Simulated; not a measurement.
# MgTe (wurtzite type): independent-particle optics, part 3 of 3

How does MgTe (wurtzite type) absorb light if electrons and holes don't interact? Plan: HSE06 for the gap; optics with PBE on 6×6×4; optics with r2SCAN on 6×6×4; optics with PBE and scissors to the HSE06 gap on 6×6×4; optics with PBE with spin-orbit coupling on 6×6×2.

Plane waves, PAW; no local fields, no excitons; no spin-orbit coupling unless a run is so named. The steps go on from the part before.

**6. Optics, PBE with spin-orbit coupling**

Contents of input.yaml:

```yaml
crystal:
  lattice:
    - [4.5776356408, 0.0, 0.0]
    - [-2.2888178204, 3.9643487542, 0.0]
    - [0.0, 0.0, 7.4550892847]
  atoms:
    - { symbol: Mg, position: [0.3333333333, 0.6666666667, -0.0006080512] }
    - { symbol: Mg, position: [0.6666666667, 0.3333333333, 0.4993919488] }
    - { symbol: Te, position: [0.3333333333, 0.6666666667, 0.3756080512] }
    - { symbol: Te, position: [0.6666666667, 0.3333333333, 0.8756080512] }
kpoints:
  mp_grid: { grid: [6, 6, 2] }
hamiltonian:
  xc: pbe
scf:
  occupations: { method: fixed }
  n_extra_bands: 32
magnetization:
  noncollinear: true
  spin_orbit: true
output:
  optics: { e_range: [0, 15], de: 0.05, sigma: 0.1, bands: scf }
```

Started as:

```
$ dft run input.yaml --threads 4 --pin off --max-ram 3686MiB --backend cpu --events-out ev --progress --plain --runs-dir out
```

What it wrote:

```text
Warning: RAYON_NUM_THREADS=4 ignored (pool sized by the plan → 4); use --threads N
scf.n_extra_bands = 32 over 52 filled bands (N_el = 52.0): the run solves 84 bands
Engine: dft, aarch64-unknown-linux-gnu
Pseudopotentials: kind: paw_fr
Pseudopotential: Mg, paw_fr, valence charge 10, recommended cutoff 420 eV (normal), Mg.paw#standard-fr
Pseudopotential: Te, paw_fr, valence charge 16, recommended cutoff 420 eV (normal), Te.paw#standard-fr
Functional definition: PBE
  parameter kappa = 0.804
  parameter beta = 0.06672455060314922
  exchange = pbe_x(kappa = kappa, mu = beta*pi^2/3)
  correlation = pbe_c(beta = beta)
non-collinear run that drives no moment, with spin-orbit: no starting moment large enough to seed its density (crystal.atoms[].spin), no starting occupations that ask for one, no magnetisation constraint and no magnetic field, so the semilocal B_xc is pinned to zero
Crystal: 4 atoms, lattice volume = 135.290 Å³
Basis set: ecut = 420 eV, 2647 PW (Γ)
Bands: 84, of which v1, the nominal top of the filled ones, is band 52 counted from 1 (51 counted from 0)
Symmetry: 12 space group operations + 12 with time reversal
Magnetic group: BNS 186.204 (UNI 1434), of the structure as read, at distance tolerance 5.1e-5 Å
k-points: 14 of 72
Projection manifold: j_resolved (fully-relativistic pseudo-atomic orbitals)
Non-local potential: Mg, projectors of the file, l = 0: 3, l = 1: 4, l = 2: 2
Non-local potential: Te, projectors of the file, l = 0: 2, l = 1: 4, l = 2: 4, l = 3: 4
PAW form: soft (Blöchl's): semilocal exchange-correlation on the pseudo side does not see the compensation charge
PAW one-centre angular grid: Mg, 110 points (default); XC on 96 Gauss nodes
PAW one-centre angular grid: Te, 590 points (default); XC on 64 Gauss nodes
Initial density: superposition of atomic densities (chi_scale 0.1, normalization cell, long waves kept (reshape's long-wave potential 0.00 eV rms))
Initial wavefunctions: pseudopotential atomic-orbital guess
Functional: x = pbe(κ = 0.804, μ = 0.2195149727645171), c = pbe(β = 0.06672455060314922)
SCF iter   1: F=—  HF=-17816.633189 eV  |F-HF|=—  |Δ(HF+E_count)|=         —  Δρ=2.78e-2  dr2=7.61e-1  dr2_m=0.00e0 (ungated)  ethr=3.10e-3  |M|=0.00e0 ∫|m|=0.00e0 μB  |m|>n=0.0e0 m-floor=0.0e0 τ_xc=0.0e0  β_m=0.30  ⟨swp⟩=5.4  Hψ=4486  notcnv=0  defer=386
preconditioner: auto → Resta (q_TF=auto, 2.326 Å⁻¹)  ε∞=2.0  [insulator: Δε(μ)=2.000 eV  Ē_g=12.612 eV  n_scr=34 (ndim 8)  ℏωp=12.8 eV  f_vac=0.048  ε∞_Penn≈2.0]
spin=Noncollinear: Resta preconditioning applied to the charge; magnetization (m_x, m_y, m_z) channels mix plain (no charge-response kernel on spin).
SCF iter   2: F=—  HF=-17816.540637 eV  |F-HF|=—  |Δ(HF+E_count)|=   9.26e-2  Δρ=1.91e-2  dr2=3.83e-1  dr2_m=0.00e0 (ungated)  ethr=1.46e-3  |M|=0.00e0 ∫|m|=0.00e0 μB  |m|>n=0.0e0 m-floor=0.0e0 τ_xc=0.0e0  β_m=0.62  ⟨swp⟩=2.0  Hψ=1416  notcnv=0  defer=390
SCF iter   3: F=—  HF=-17816.527935 eV  |F-HF|=—  |Δ(HF+E_count)|=   1.27e-2  Δρ=2.35e-3  dr2=9.04e-3  dr2_m=0.00e0 (ungated)  ethr=7.36e-4  |M|=0.00e0 ∫|m|=0.00e0 μB  |m|>n=0.0e0 m-floor=0.0e0 τ_xc=0.0e0  β_m=0.76  ⟨swp⟩=3.0  Hψ=1606  notcnv=0  defer=390
SCF iter   4: F=—  HF=-17816.533365 eV  |F-HF|=—  |Δ(HF+E_count)|=   5.43e-3  Δρ=4.85e-4  dr2=3.25e-4  dr2_m=0.00e0 (ungated)  ethr=1.74e-5  |M|=0.00e0 ∫|m|=0.00e0 μB  |m|>n=0.0e0 m-floor=0.0e0 τ_xc=0.0e0  β_m=0.88  ⟨swp⟩=3.2  Hψ=1656  notcnv=0  defer=392
SCF iter   5: F=—  HF=-17816.533899 eV  |F-HF|=—  |Δ(HF+E_count)|=   5.34e-4  Δρ=1.95e-4  dr2=3.45e-5  dr2_m=0.00e0 (ungated)  ethr=6.24e-7  |M|=0.00e0 ∫|m|=0.00e0 μB  |m|>n=0.0e0 m-floor=0.0e0 τ_xc=0.0e0  β_m=0.92  ⟨swp⟩=2.2  Hψ=1606  notcnv=0  defer=392
SCF iter   6: F=—  HF=-17816.533933 eV  |F-HF|=—  |Δ(HF+E_count)|=   3.43e-5  Δρ=2.20e-5  dr2=1.12e-6  dr2_m=0.00e0 (ungated)  ethr=6.64e-8  |M|=0.00e0 ∫|m|=0.00e0 μB  |m|>n=0.0e0 m-floor=0.0e0 τ_xc=0.0e0  β_m=0.96  ⟨swp⟩=2.0  Hψ=1570  notcnv=0  defer=392
SCF iter   7: F=—  HF=-17816.533949 eV  |F-HF|=—  |Δ(HF+E_count)|=   1.54e-5  Δρ=6.32e-6  dr2=9.34e-8  dr2_m=0.00e0 (ungated)  ethr=2.15e-9  |M|=0.00e0 ∫|m|=0.00e0 μB  |m|>n=0.0e0 m-floor=0.0e0 τ_xc=0.0e0  β_m=0.93  ⟨swp⟩=3.1  Hψ=1826  notcnv=0  defer=387
SCF iter   8: F=—  HF=-17816.533949 eV  |F-HF|=—  |Δ(HF+E_count)|=   1.45e-7  Δρ=1.72e-6  dr2=4.08e-9  dr2_m=0.00e0 (ungated)  ethr=1.80e-10  |M|=0.00e0 ∫|m|=0.00e0 μB  |m|>n=0.0e0 m-floor=0.0e0 τ_xc=0.0e0  β_m=0.88  ⟨swp⟩=2.1  Hψ=1323  notcnv=0  defer=387
SCF iter   9: F=—  HF=-17816.533949 eV  |F-HF|=—  |Δ(HF+E_count)|=   5.59e-9  Δρ=3.84e-7  dr2=2.06e-10  dr2_m=0.00e0 (ungated)  ethr=7.85e-12  |M|=0.00e0 ∫|m|=0.00e0 μB  |m|>n=0.0e0 m-floor=0.0e0 τ_xc=0.0e0  β_m=0.93  ⟨swp⟩=2.1  Hψ=1515  notcnv=0  defer=387
SCF iter  10: F=—  HF=-17816.533949 eV  |F-HF|=—  |Δ(HF+E_count)|=  5.38e-10  Δρ=1.53e-7  dr2=3.04e-11  dr2_m=0.00e0 (ungated)  ethr=1.00e-12  |M|=0.00e0 ∫|m|=0.00e0 μB  |m|>n=0.0e0 m-floor=0.0e0 τ_xc=0.0e0  β_m=0.89  ⟨swp⟩=2.0  Hψ=1316  notcnv=0  defer=387
SCF iter  11: F=-17816.533949 eV  HF=-17816.533949 eV  |F-HF|=0.00e0  |Δ(HF+E_count)|=  2.18e-11  Δρ=4.10e-8  dr2=2.48e-12  dr2_m=0.00e0 (ungated)  ethr=1.00e-12  |M|=0.00e0 ∫|m|=0.00e0 μB  |m|>n=0.0e0 m-floor=0.0e0 τ_xc=0.0e0  ⟨swp⟩=16.3  Hψ=8484  notcnv=0
SCF 1 converged in 11 iterations: F = -17816.533949 eV  dr2 = 2.48e-12
Optics k sum: 0 of 14 k-points
[...]
SCF converged after 11 iterations
Magnetization: |M| = 0.0000 μB,  M = (+0.0000, +0.0000, +0.0000) μB
Absolute magnetization: 0.0000 μB (∫|m|)
  site 0: m = (+0.0000, +0.0000, +0.0000) μB, |m| = 0.0000 μB  (R = 1.15 Å)
  site 1: m = (+0.0000, +0.0000, +0.0000) μB, |m| = 0.0000 μB  (R = 1.15 Å)
  site 2: m = (+0.0000, +0.0000, +0.0000) μB, |m| = 0.0000 μB  (R = 1.15 Å)
  site 3: m = (+0.0000, +0.0000, +0.0000) μB, |m| = 0.0000 μB  (R = 1.15 Å)
Free energy (F): -17816.533949 eV
Harris-Foulkes:  -17816.533949 eV  (|F-HF|=0.00e0)
Internal energy: -17816.533949 eV  (E = F + TS)
E sigma→0 (E₀):  -17816.533949 eV
Fermi energy:    4.571364 eV
--- Per-component energies (eV) ---
  E_band       = -1336.517996
  E_kinetic    = 513.195588
  E_local      = -6638.395738  (includes V_loc(G=0)·N_el)
  E_nonlocal   = -427.295255
  E_hartree    = 3159.681339
  E_xc         = -306.739453
  E_vxc        = -283.222051  (∫ρ·V_xc dr)
  E_paw        = -9917.676766  (= ΣΔE_a)
  E_vpaw       = -820.162840  (= ΣTr[D̂ρ^β])
  E_aug_tail   = -0.000354  (compensation charges beyond the density's cutoff)
  E_ewald      = -4199.303310
  E_smearing   = -0.000000  (= −TS)
  E_closure    = 0.000000  (closes the sum)
  Σ components = -17816.533949   (vs F -17816.533949, Δ=0.00e0)
--- Band table (eV; the first three rows and the last of 14) ---
  k-point 0: bands = ["-70.8104", "-70.8104", "-70.8104", "-70.8104", "-37.7575", "-37.7575", "-37.7574", "-37.7574", "-37.4697", "-37.4697", "-37.4696", "-37.4696", "-37.4691", "-37.4691", "-37.4691", "-37.4691", "-31.6114", "-31.6114", "-31.6113", "-31.6113", "-31.6112", "-31.6112", "-31.6111", "-31.6111", "-30.1511", "-30.1511", "-30.1511", "-30.1511", "-30.1462", "-30.1462", "-30.1461", "-30.1461", "-30.1461", "-30.1461", "-30.1457", "-30.1457", "-5.8835", "-5.8835", "-5.2856", "-5.2856", "1.0530", "1.0530", "3.5741", "3.5741", "3.7226", "3.7226", "4.0655", "4.0655", "4.5704", "4.5704", "4.5714", "4.5714", "6.7702", "6.7702", "7.2965", "7.2965", "9.5974", "9.5974", "9.6125", "9.6125", "9.9649", "9.9649", "10.5561", "10.5561", "10.5803", "10.5803", "11.5691", "11.5691", "11.5853", "11.5853", "12.4518", "12.4518", "12.4854", "12.4854", "13.3439", "13.3439", "13.3531", "13.3531", "13.3914", "13.3914", "14.1121", "14.1121", "16.3984", "16.3984"]
  k-point 1: bands = ["-70.8104", "-70.8104", "-70.8104", "-70.8104", "-37.7574", "-37.7574", "-37.7574", "-37.7574", "-37.4697", "-37.4697", "-37.4697", "-37.4697", "-37.4691", "-37.4691", "-37.4691", "-37.4691", "-31.6113", "-31.6113", "-31.6113", "-31.6113", "-31.6112", "-31.6112", "-31.6112", "-31.6112", "-30.1511", "-30.1511", "-30.1511", "-30.1511", "-30.1461", "-30.1461", "-30.1461", "-30.1461", "-30.1459", "-30.1459", "-30.1459", "-30.1459", "-5.6100", "-5.6100", "-5.6100", "-5.6100", "2.2560", "2.2560", "2.2560", "2.2560", "3.8152", "3.8152", "3.8152", "3.8152", "4.3032", "4.3032", "4.3032", "4.3032", "7.7714", "7.7714", "7.7714", "7.7714", "9.8565", "9.8565", "9.8565", "9.8565", "9.8589", "9.8589", "9.8589", "9.8589", "10.2818", "10.2818", "10.2818", "10.2818", "13.1964", "13.1964", "13.1964", "13.1964", "13.2581", "13.2581", "13.2581", "13.2581", "13.2772", "13.2772", "13.2772", "13.2772", "15.5119", "15.5119", "15.5119", "15.5119"]
  k-point 2: bands = ["-70.8104", "-70.8104", "-70.8104", "-70.8104", "-37.7575", "-37.7575", "-37.7574", "-37.7574", "-37.4697", "-37.4697", "-37.4696", "-37.4696", "-37.4691", "-37.4691", "-37.4691", "-37.4691", "-31.6114", "-31.6114", "-31.6113", "-31.6113", "-31.6112", "-31.6112", "-31.6111", "-31.6111", "-30.1511", "-30.1511", "-30.1510", "-30.1509", "-30.1462", "-30.1462", "-30.1461", "-30.1461", "-30.1461", "-30.1460", "-30.1458", "-30.1458", "-5.7681", "-5.7681", "-5.2233", "-5.2230", "1.1776", "1.2543", "2.8588", "2.9760", "3.1684", "3.2115", "3.6798", "3.7029", "4.0394", "4.0492", "4.4365", "4.4402", "7.6673", "7.6838", "7.9941", "8.0412", "9.3094", "9.3436", "9.8795", "9.9134", "9.9582", "9.9670", "10.5187", "10.5305", "10.6012", "10.6496", "11.1231", "11.1256", "11.3921", "11.4113", "11.6940", "11.7351", "13.6945", "13.7594", "13.9870", "13.9899", "14.2547", "14.2645", "14.6591", "14.6798", "15.2545", "15.2561", "15.5898", "15.7350"]
  k-point 13: bands = ["-70.8104", "-70.8104", "-70.8104", "-70.8104", "-37.7575", "-37.7575", "-37.7575", "-37.7575", "-37.4697", "-37.4697", "-37.4697", "-37.4697", "-37.4692", "-37.4692", "-37.4692", "-37.4692", "-31.6114", "-31.6114", "-31.6114", "-31.6114", "-31.6111", "-31.6111", "-31.6110", "-31.6110", "-30.1510", "-30.1510", "-30.1508", "-30.1508", "-30.1462", "-30.1462", "-30.1460", "-30.1460", "-30.1459", "-30.1459", "-30.1458", "-30.1458", "-5.1410", "-5.1410", "-5.1405", "-5.1405", "1.2362", "1.2362", "1.4493", "1.4493", "2.1881", "2.1881", "2.5654", "2.5654", "3.6337", "3.6337", "3.7779", "3.7779", "8.1906", "8.1906", "8.2101", "8.2101", "9.3946", "9.3946", "9.5124", "9.5124", "10.7546", "10.7546", "10.9987", "10.9987", "11.6859", "11.6859", "11.7128", "11.7128", "12.1976", "12.1976", "12.2162", "12.2162", "14.9293", "14.9293", "14.9814", "14.9814", "16.3731", "16.3731", "16.3945", "16.3945", "17.2526", "17.2526", "17.4129", "17.4129"]
```

Wall time 5.2 min (4 threads of Arm Neoverse V1, shared host); peak memory 1.3 GiB.

From the head of optics.tsv:

```
# eps_inf(xx yy zz) = 5.924835 5.924835 6.032572
# eps_inf_bands = summed_by_request
# eps_inf_summed_bands(xx yy zz) = 5.924835 5.924835 6.032572
# eps2_relative_error = 0.0026
# eps_inf_relative_error = 0.0037
# f_sum_n_eff(xx yy zz) = 16.574706 16.574706 16.542014 of n_electrons = 52.000000
# n_bands = 84
# valid_up_to_ev = 10.085187
# least_direct_gap_ev = 2.198813e0 at k(fractional) = 0.000000 0.000000 0.000000, k_point = 0, channel = 0, bands = 51 52 (counted from 0)
```

The dielectric function from optics.tsv (yy equals xx), one row in 6 (narrow peaks fall between the rows), cut at 10.1 eV, above which the bands summed leave lines out:

```tsv
E (eV)	ε₂ xx	ε₂ zz	ε₁ xx	ε₁ zz
2.00	0.00	0.00	7.13	7.30
2.30	0.30	0.35	7.80	8.03
2.60	0.61	0.69	8.22	8.45
2.90	0.81	0.92	8.95	9.19
3.20	1.28	1.30	10.40	10.47
3.50	3.24	2.73	12.38	13.77
3.80	5.78	7.41	12.51	13.59
4.10	9.91	13.19	12.61	11.91
4.40	17.31	16.26	9.14	4.58
4.70	12.82	10.81	0.30	0.40
5.00	10.51	12.61	1.12	2.34
5.30	9.21	9.15	1.14	0.19
5.60	9.24	9.14	-1.17	-1.68
5.90	7.78	8.01	-1.37	-1.54
6.20	7.73	7.53	-2.10	-2.43
6.50	6.81	6.20	-2.80	-3.03
6.80	5.72	5.47	-3.41	-3.40
7.10	4.08	3.96	-3.69	-3.57
7.40	3.44	3.27	-2.88	-2.67
7.70	3.06	3.11	-2.85	-2.70
8.00	2.47	2.54	-2.70	-2.78
8.30	2.05	1.91	-2.47	-2.57
8.60	1.69	1.51	-2.16	-2.09
8.90	1.45	1.32	-1.96	-1.87
9.20	1.20	1.17	-1.74	-1.59
9.50	1.04	1.02	-1.52	-1.45
9.80	0.89	0.95	-1.36	-1.25
```

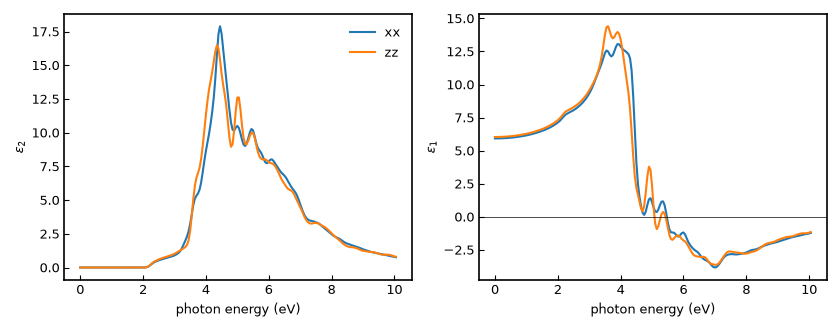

Imaginary (left) and real part (right) of the dielectric function.

Tallest peaks of ε₂ in the range shown (mean of the periodic axes): 17.1 at 4.45 eV, 11.2 at 5.00 eV, 10.2 at 5.45 eV.

**7. Comparison**

```csv
level,mesh,least direct gap on the mesh (eV),ε∞,tallest peak of ε₂,time
PBE,6×6×4,2.46,"6.01 (xx, yy), 6.12 (zz)",18.6 at 4.45 eV,75 s
r2SCAN,6×6×4,3.16,"5.22 (xx, yy), 5.30 (zz)",17.1 at 5.00 eV,1.7 min
PBE + 0.86 eV scissors,6×6×4,3.32,"5.30 (xx, yy), 5.38 (zz)",18.6 at 5.30 eV,72 s
PBE with spin-orbit coupling,6×6×2,2.20,"5.92 (xx, yy), 6.03 (zz)",17.1 at 4.45 eV (complete to 10.1 eV),5.2 min
```

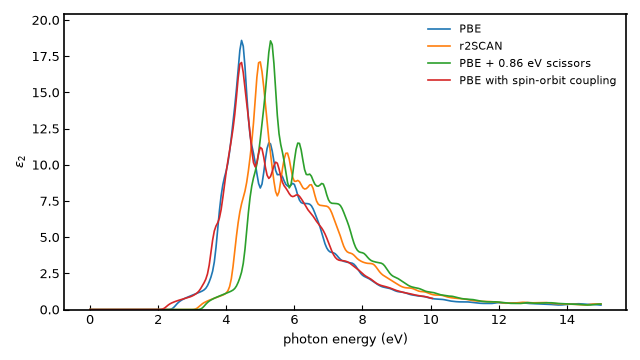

ε₂ by level, mean of the periodic axes.

**8. Outcome**

This closing draws on all 3 parts.

```
                                        quantity                                  value
                                         ε∞, PBE               6.01 (xx, yy), 6.12 (zz)
                                      ε∞, r2SCAN               5.22 (xx, yy), 5.30 (zz)
                      ε∞, PBE + 0.86 eV scissors               5.30 (xx, yy), 5.38 (zz)
                ε∞, PBE with spin-orbit coupling               5.92 (xx, yy), 6.03 (zz)
                         tallest peak of ε₂, PBE                        18.6 at 4.45 eV
                      tallest peak of ε₂, r2SCAN                        17.1 at 5.00 eV
      tallest peak of ε₂, PBE + 0.86 eV scissors                        18.6 at 5.30 eV
tallest peak of ε₂, PBE with spin-orbit coupling  17.1 at 4.45 eV (complete to 10.1 eV)
                                HSE06 direct gap                                3.32 eV
```

**Reading.** From PBE with spin-orbit coupling to PBE + 0.86 eV scissors the direct gap grows from 2.20 to 3.32 eV, and ε∞ goes from 5.96 to 5.33 (mean of the axes); the spin-orbit run sums fewer bands, so its ε∞ isn't like for like. Spin-orbit coupling moves the direct gap by -0.26 eV; ε∞ doesn't compare between these two runs, as the bands summed differ. The meshes differ between the runs, and peak heights and places move with the mesh, so part of any difference isn't the level's. The response is anisotropic: with PBE ε∞ is 6.01 (xx, yy), 6.12 (zz). Local fields and excitons are left out: both change ε∞, and without excitons the onset lacks its lines.
